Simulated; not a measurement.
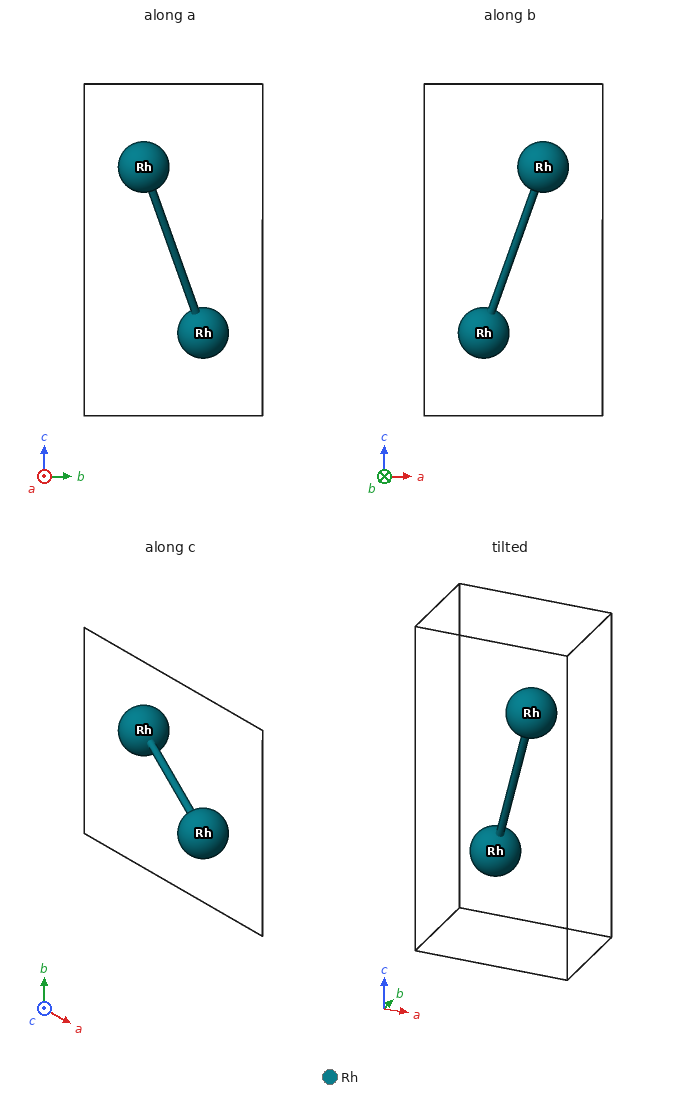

Crystal structure, ball-and-stick style, seen along the a axis, along the b axis, along the c axis and slightly off an axis. The conventional unit cell is drawn as a box.

Lattice parameters: a = 2.610 Å, b = 2.610 Å, c = 4.207 Å, α = 90.00°, β = 90.00°, γ = 120.00°. Put a along x and b in the xy plane.

### From the views, write a POSCAR file.

```
Rh
1.0
     2.610    0.000    0.000
    -1.305    2.260    0.000
     0.000    0.000    4.207
Rh
2
Direct
  0.6667 0.3333 0.7500
  0.3333 0.6667 0.2500
```

It goes back to a structure type filled with this element by a generator (whether the element takes this form wasn't checked). Earlier steps of the study may have refined or changed the cell and positions. The program was used for an electronic-structure calculation on it.

At this level of theory the cell isn't at rest (compressed, at 45 GPa), so its distances can differ from those at equilibrium, the more so the softer the solid.

A run of the PBE equation of state behind this (2 atoms in its input) needed 23 s (wall time) on 2 threads of Arm Neoverse V2, with a peak memory of 0.58 GiB. The host was shared, so the time is rough. The program was a development build.
